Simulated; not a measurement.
System: Cu, space group Im-3m (No. 229).

Structure:
```
CELL_PARAMETERS angstrom
-1.47191 1.47191 1.47191
1.47191 -1.47191 1.47191
1.47191 1.47191 -1.47191
ATOMIC_POSITIONS crystal
Cu 0.00000 0.00000 0.00000
```

One of the inputs:
```
crystal:
  lattice:
    - [-1.4520183776, 1.4520183776, 1.4520183776]
    - [1.4520183776, -1.4520183776, 1.4520183776]
    - [1.4520183776, 1.4520183776, -1.4520183776]
  atoms:
    - { symbol: Cu, position: [0.0, 0.0, 0.0] }
hamiltonian:
  xc: blyp
  pseudopotentials:
    kind: paw
    paw:
      Cu: "pseudopotentials/Cu.paw"
basis:
  ecutwfc: 420
  fft_grid_basis: typed
kpoints:
  mp_grid: { grid: [17, 17, 17], shift: [0, 0, 0] }
magnetization:
  spin_polarized: false
scf:
  occupations: { method: fermi_dirac, width: 0.1 }
  lower_state_search: "off"
output:
  stress: true
  write_density: true
  write_potential: true
  elf: true
  volumetric_format: npy
```

How it was computed, with an electronic-structure code: plane-wave DFT, scalar-relativistic PAW made under PBE with cores redone for the functional, no dispersion; the given relaxed cell is scaled uniformly, energy at zero smearing counts from the unscaled cell, pressure at the given Fermi-Dirac smearing is positive in compression. Level: BLYP, no spin polarisation.

wave cutoff 420 eV; smearing width 0.1 eV; k mesh 17×17×17.

V(given) is 12.76 Å³/atom.

What does the calculation give for the energy change per atom against V/V(given)? The V/V(given) takes the values 0.88, 0.92, 0.96, 1.00, 1.04, 1.08, 1.12.

A third-order Birch–Murnaghan fit gives V0 = 12.76 Å³/atom, B0 = 112 GPa and B′ = 5.1. The energy change per atom is 83.63 meV at V/V(given) 0.88 and 50.94 meV at 1.12; the lowest computed point is at V/V(given) 1.00 (0.00 meV).

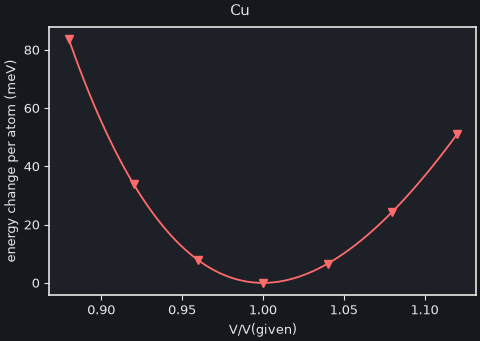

Run times: 7 timed runs behind this (BLYP equation of state) took 1.6 to 2.6 s of wall time each (median 1.9 s), on 2 threads (processor not recorded). The program was a development build.
